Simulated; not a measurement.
**Two runs on Si3N4**

System: Si3N4 (7 atoms in the cell).
Method of run A: Kohn-Sham DFT of a periodic cell, r2SCAN with D3(BJ), built-in PAW, no spin polarisation.

The structure was built on a prototype by a generator; it need not be a known phase. Text and figures count atoms from 1; the logs count them from 0 in places.

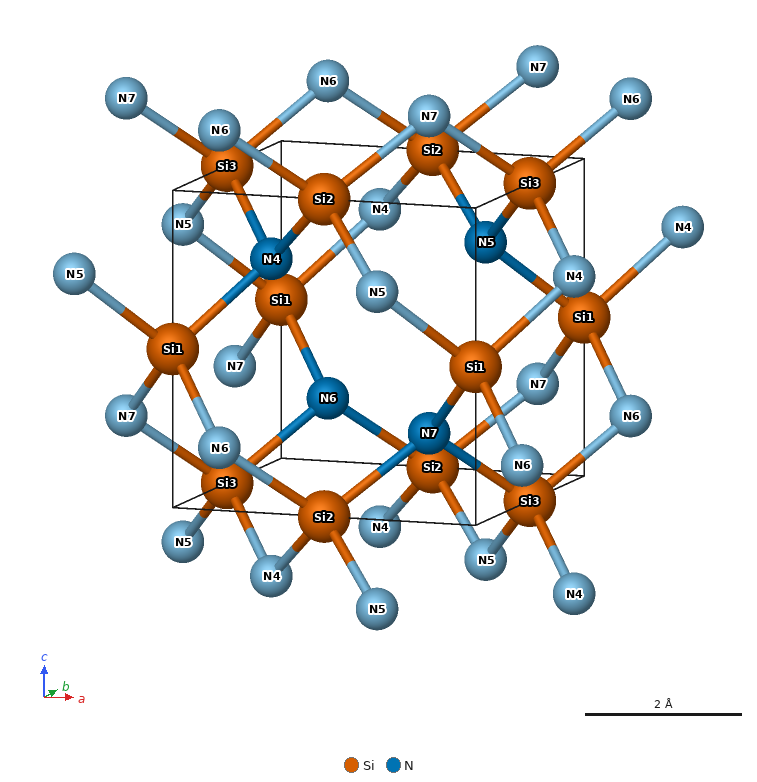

**Figure 1.** The input geometry (ball-and-stick view of the cell of the calculation, seen slightly off an axis; neighbours outside the cell are drawn fainter; atoms are numbered from 1 in the order of the input). An atom can appear more than once, as a periodic image. Near neighbours in the periodic cell (some may lie outside the picture): Si has 4 N at 1.77 Å; N has 3 Si at 1.77 Å.

Input, run A:
```yaml
crystal:
  lattice:
    - [4.13078, 0.0, 0.0]
    - [0.0, 4.13078, 0.0]
    - [0.0, 0.0, 4.13078]
  atoms:
    - { symbol: Si, position: [0.0, 0.0, 0.5] }
    - { symbol: Si, position: [0.5, 0.0, 0.0] }
    - { symbol: Si, position: [0.0, 0.5, 0.0] }
    - { symbol: "N", position: [0.23952, 0.23952, 0.76048] }
    - { symbol: "N", position: [0.76048, 0.76048, 0.76048] }
    - { symbol: "N", position: [0.23952, 0.76048, 0.23952] }
    - { symbol: "N", position: [0.76048, 0.23952, 0.23952] }
hamiltonian:
  xc: r2scan
  pseudopotentials: { kind: paw }
  dispersion: d3bj
kpoints:
  mp_grid: { grid: [7, 7, 7] }
scf:
  occupations: { method: fermi_dirac, width: 0.05 }
output:
  forces: true
  stress: true
  eigenvalues: true
relax:
  f_tol: 0.01
  max_steps: 40
  cell: { stress_tol: 0.05 }
```

Launched with:
```bash
dft run input.yaml --threads 4 --pin off --max-ram 11264MiB --backend cpu --events-out ev --progress --plain --runs-dir out
```

Hardware: 4 threads of Arm Neoverse V2, 24 GiB of memory available, shared host.

Output, shortened to warnings, some set-up lines, iterations and results (run A):
```
Warning: the engine holds no damping parameters fitted to this dispersion correction and functional, so the run takes those fitted to r2scan beside the three-body term, which d3bj leaves out (hamiltonian.dispersion, under Limitations)
Basis set: ecut = 500 eV, 1791 PW (Γ), exchange–correlation on 128×128×128 points (64 copies of the dense FFT grid, shifted against one another)
Symmetry: 24 space group operations
k-points: 20 of 343 (time reversal used)
Initial density: superposition of atomic densities (neutral atoms: chi_scale 0, normalization atom), corrected by the library's trained network
[...]
SCF iter   1: F=—  HF=-3464.280095 eV  |F-HF|=—  |Δ(HF+E_count)|=         —  Δρ=8.87e-3  dr2=5.66e-2  dr2_τ=7.21e-1  ethr=1.77e-3  ⟨swp⟩=7.3  Hψ=2748  notcnv=0
SCF iter   2: F=—  HF=-3464.475917 eV  |F-HF|=—  |Δ(HF+E_count)|=   1.96e-1  Δρ=6.00e-3  dr2=1.81e-2  dr2_τ=6.07e-4  ethr=1.77e-4  ⟨swp⟩=3.0  Hψ=1106  notcnv=0  defer=41
SCF iter   3: F=—  HF=-3464.474048 eV  |F-HF|=—  |Δ(HF+E_count)|=   1.87e-3  Δρ=5.81e-4  dr2=1.33e-4  dr2_τ=1.06e-4  ethr=5.64e-5  ⟨swp⟩=2.3  Hψ=778  notcnv=0  defer=41
SCF iter   4: F=—  HF=-3464.474149 eV  |F-HF|=—  |Δ(HF+E_count)|=   1.01e-4  Δρ=2.14e-4  dr2=1.65e-5  dr2_τ=1.02e-6  ethr=4.14e-7  ⟨swp⟩=2.1  Hψ=722  notcnv=0  defer=41
SCF iter   5: F=—  HF=-3464.474157 eV  |F-HF|=—  |Δ(HF+E_count)|=   8.63e-6  Δρ=3.33e-5  dr2=9.24e-7  dr2_τ=2.54e-8  ethr=5.14e-8  ⟨swp⟩=2.6  Hψ=717  notcnv=0  defer=41
[... 26 lines ...]
SCF iter   3: F=—  HF=-3464.528134 eV  |F-HF|=—  |Δ(HF+E_count)|=   2.35e-7  Δρ=1.91e-6  dr2=1.54e-9  dr2_τ=3.64e-10  ethr=2.02e-10  ⟨swp⟩=2.0  Hψ=780  notcnv=0
SCF iter   4: F=—  HF=-3464.528134 eV  |F-HF|=—  |Δ(HF+E_count)|=  8.00e-11  Δρ=5.12e-7  dr2=1.60e-10  dr2_τ=1.66e-11  ethr=4.81e-12  ⟨swp⟩=2.0  Hψ=700  notcnv=0
SCF iter   5: F=-3464.528134 eV  HF=-3464.528134 eV  |F-HF|=0.00e0  |Δ(HF+E_count)|=  8.32e-11  Δρ=1.89e-7  dr2=2.31e-11  dr2_τ=1.69e-12  ethr=1.00e-12  ⟨swp⟩=6.5  Hψ=1902  …
SCF 5 converged in 5 iterations: F = -3464.528134 eV  dr2 = 2.31e-11
relax step   5: F+E_penalty+E_count = -3464.52813444 eV  Δ(F+E_penalty+E_count) = +6.370e-4 eV  max|allowed force component| = 4.135e-3 eV/Å  Δτ_max = 0.0000 Å  P = +0.027 …
basis re-selected at this cell: Δ(F+E_penalty+E_count) = +6.370e-4 eV, ΔP = +0.008 GPa vs the last step (what re-selecting the basis moved, of the pressure what is left beyond the Pulay correction that the steps carried, after the strain that the cell walked since its last selection, with what the …
SCF converged after 5 iterations
Free energy (F): -3464.528134 eV
Harris-Foulkes:  -3464.528134 eV  (|F-HF|=0.00e0)
Internal energy: -3464.528134 eV  (E = F + TS)
E sigma→0 (E₀):  -3464.528134 eV
Fermi energy:    10.219310 eV
--- Per-component energies (eV) ---
  E_band       = 42.402453
  E_kinetic    = 679.505301
  E_local      = -919.541543  (includes V_loc(G=0)·N_el)
  E_nonlocal   = 250.042124
  E_hartree    = 298.147490
  E_xc         = -402.532695
  E_vxc        = -502.147686  (∫ρ·V_xc dr)
  E_paw        = -2076.074558  (= ΣΔE_a)
  E_vpaw       = -88.748840  (= ΣTr[D̂ρ^β])
  E_aug_tail   = 0.000082  (compensation charges beyond the density's cutoff)
  E_vtau       = 26.997930  (kinetic-family band-sum trace: ∫τ·v_τ [+ j·A + Jᵃ·Aᵃ] dr)
  E_ewald      = -1292.823272
  E_disp       = -0.903506  (pairwise vdW)
  E_core_change = -0.347557  (= ΣΔE_core)
  E_smearing   = -0.000000  (= −TS)
  E_closure    = -0.000000  (closes the sum)
  Σ components = -3464.528134   (vs F -3464.528134, Δ=0.00e0)
--- Forces (eV/Å), atoms counted from 1 ---
  atom   1  Si     0.00000000     0.00000000    -0.00000000
  atom   2  Si    -0.00000000     0.00000000    -0.00000000
  atom   3  Si     0.00000000    -0.00000000    -0.00000000
  atom   4  N     -0.00413501    -0.00413501     0.00413501
  atom   5  N      0.00413501     0.00413501     0.00413501
  atom   6  N     -0.00413501     0.00413501    -0.00413501
  atom   7  N      0.00413501    -0.00413501    -0.00413501
  max |Σ_I F_I| component: 3.49e-16 eV/Å
--- Stress (GPa, compression-positive) ---
        0.027303       0.000000      -0.000000
        0.000000       0.027303      -0.000000
       -0.000000      -0.000000       0.027303
  P = ⅓ Tr σ = 0.0273 GPa (0.273 kbar)
--- Relaxed structure (4 steps of the walk, 4 accepted, 1 SCFs on fresh bases) ---
[...]
```

The input of run B differs as follows (lines with − go, lines with + come):
```diff
-  xc: r2scan
+  xc: rpbe
-  dispersion: d3bj
+  write_density: true
+  write_potential: true
+  elf: true
+  volumetric_format: npy
```

Predict how the results change.

The total energies belong to different models, so their difference says nothing on which is more stable or more accurate. The gap on the mesh goes from 3.34 to 2.79 eV. The volume per atom goes from 9.76 to 10.24 Å³. The functional changes from r2SCAN to RPBE. The SCF takes 35 iterations over all geometry steps against 26. The default cutoff goes from 500 to 420 eV with the change.

Output, shortened to warnings, some set-up lines, iterations and results (run B):
```
Basis set: ecut = 420 eV, 1357 PW (Γ), exchange–correlation on 60×60×60 points (8 copies of the dense FFT grid, shifted against one another)
Symmetry: 24 space group operations
k-points: 20 of 343 (time reversal used)
Initial density: superposition of atomic densities (neutral atoms: chi_scale 0, normalization atom), corrected by the library's trained network
[...]
SCF iter   1: F=—  HF=-3464.223148 eV  |F-HF|=—  |Δ(HF+E_count)|=         —  Δρ=4.03e-3  dr2=8.41e-3  ethr=1.77e-3  ⟨swp⟩=7.0  Hψ=2716  notcnv=0
SCF iter   2: F=—  HF=-3464.223775 eV  |F-HF|=—  |Δ(HF+E_count)|=   6.27e-4  Δρ=2.29e-3  dr2=2.09e-3  ethr=2.63e-5  ⟨swp⟩=2.5  Hψ=887  notcnv=0  defer=4
SCF iter   3: F=—  HF=-3464.224514 eV  |F-HF|=—  |Δ(HF+E_count)|=   7.39e-4  Δρ=6.92e-4  dr2=3.18e-4  ethr=6.53e-6  ⟨swp⟩=3.0  Hψ=746  notcnv=0  defer=4
SCF iter   4: F=—  HF=-3464.224593 eV  |F-HF|=—  |Δ(HF+E_count)|=   7.86e-5  Δρ=1.66e-4  dr2=1.47e-5  ethr=9.93e-7  ⟨swp⟩=2.0  Hψ=650  notcnv=0  defer=4
SCF iter   5: F=—  HF=-3464.224694 eV  |F-HF|=—  |Δ(HF+E_count)|=   1.01e-4  Δρ=5.00e-5  dr2=1.85e-6  ethr=4.59e-8  ⟨swp⟩=2.0  Hψ=733  notcnv=0  defer=4
[... 39 lines ...]
SCF iter   3: F=—  HF=-3464.238957 eV  |F-HF|=—  |Δ(HF+E_count)|=   3.13e-9  Δρ=1.44e-6  dr2=7.09e-10  ethr=1.18e-11  ⟨swp⟩=2.0  Hψ=699  notcnv=0
SCF iter   4: F=—  HF=-3464.238957 eV  |F-HF|=—  |Δ(HF+E_count)|=   1.55e-9  Δρ=5.45e-7  dr2=2.33e-10  ethr=2.22e-12  ⟨swp⟩=2.0  Hψ=780  notcnv=0
SCF iter   5: F=-3464.238957 eV  HF=-3464.238957 eV  |F-HF|=4.55e-13  |Δ(HF+E_count)|=  4.27e-11  Δρ=2.06e-7  dr2=2.43e-11  ethr=1.00e-12  ⟨swp⟩=5.3  Hψ=2475  notcnv=0
SCF 7 converged in 5 iterations: F = -3464.238957 eV  dr2 = 2.43e-11
relax step   7: F+E_penalty+E_count = -3464.23895696 eV  Δ(F+E_penalty+E_count) = -1.729e-4 eV  max|allowed force component| = 1.355e-5 eV/Å  Δτ_max = 0.0000 Å  P = +0.003 …
basis re-selected at this cell: Δ(F+E_penalty+E_count) = -1.729e-4 eV, ΔP = +0.001 GPa vs the last step (what re-selecting the basis moved, of the pressure what is left beyond the Pulay correction that the steps carried, after the strain that the cell walked since its last selection, with what the …
SCF converged after 5 iterations
Free energy (F): -3464.238957 eV
Harris-Foulkes:  -3464.238957 eV  (|F-HF|=4.55e-13)
Internal energy: -3464.238957 eV  (E = F + TS)
E sigma→0 (E₀):  -3464.238957 eV
Fermi energy:    9.741793 eV
--- Per-component energies (eV) ---
  E_band       = 48.297901
  E_kinetic    = 668.621775
  E_local      = -935.911699  (includes V_loc(G=0)·N_el)
  E_nonlocal   = 248.924861
  E_hartree    = 301.653119
  E_xc         = -413.018444
  E_vxc        = -454.130546  (∫ρ·V_xc dr)
  E_paw        = -2062.474932  (= ΣΔE_a)
  E_vpaw       = -82.513296  (= ΣTr[D̂ρ^β])
  E_aug_tail   = 0.000419  (compensation charges beyond the density's cutoff)
  E_ewald      = -1271.888943
  E_core_change = -0.145112  (= ΣΔE_core)
  E_smearing   = -0.000000  (= −TS)
  E_closure    = -0.000000  (closes the sum)
  Σ components = -3464.238957   (vs F -3464.238957, Δ=0.00e0)
--- Forces (eV/Å), atoms counted from 1 ---
  atom   1  Si     0.00000000     0.00000000    -0.00000000
  atom   2  Si     0.00000000     0.00000000    -0.00000000
  atom   3  Si     0.00000000     0.00000000    -0.00000000
  atom   4  N     -0.00001355    -0.00001355     0.00001355
  atom   5  N      0.00001355     0.00001355     0.00001355
  atom   6  N     -0.00001355     0.00001355    -0.00001355
  atom   7  N      0.00001355    -0.00001355    -0.00001355
  max |Σ_I F_I| component: 4.01e-16 eV/Å
--- Stress (GPa, compression-positive) ---
        0.002641      -0.000000      -0.000000
        0.000000       0.002641       0.000000
       -0.000000       0.000000       0.002641
  P = ⅓ Tr σ = 0.0026 GPa (0.026 kbar)
--- Relaxed structure (5 steps of the walk, 5 accepted, 2 SCFs on fresh bases) ---
  F+E_penalty+E_count = -3464.23895696 eV   max|allowed force component| = 1.355e-5 eV/Å   (the final SCF, on the basis selected at the relaxed cell)
  cell:  # Å, volume = 71.6909 Å³
    - [4.15420660206634, -9.328723168125673e-35, -1.0077969357251287e-41]
    - [-6.068685501845196e-34, 4.15420660206634, -5.938284095973671e-34]
[...]
```

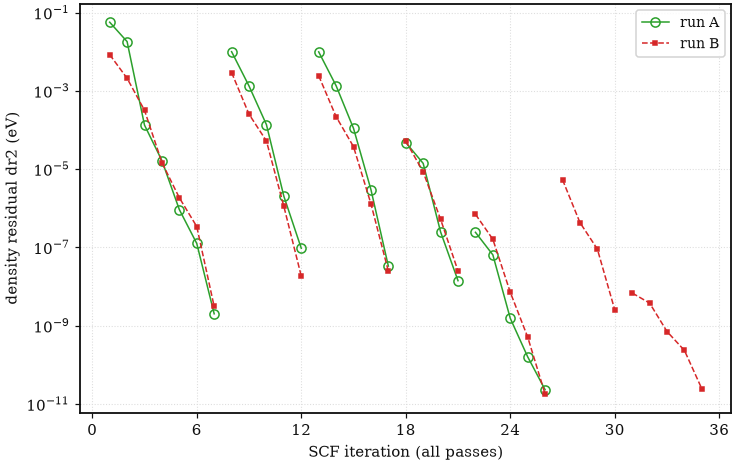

**Figure 2.** Convergence of the two runs: density residual dr2 against the SCF iteration. A break in a curve parts two SCF passes. Run A takes 26 iterations in all, and run B takes 35.

The two runs side by side:

| quantity | run A | run B |
| --- | --- | --- |
| outcome | converged | converged |
| free energy per atom (eV) | −494.9326 | −494.8913 |
| gap on the mesh (eV) | 3.34 | 2.79 |
| pressure (GPa) | 0.03 | 0.00 |
| volume per atom (Å³) | 9.76 | 10.24 |
| largest force (eV/Å) | 0.007 | 0.000 |
| SCF iterations | 26 | 35 |
| irreducible k-points | 20 | 20 |
| wall time (shared host) | 9.1 s | 6.5 s |

For run A: Warnings: the dispersion correction has no parameters fitted for this combination and takes those fitted for r2SCAN with other terms. For run B: Points of doubt noted for this run: forces on files of another functional.
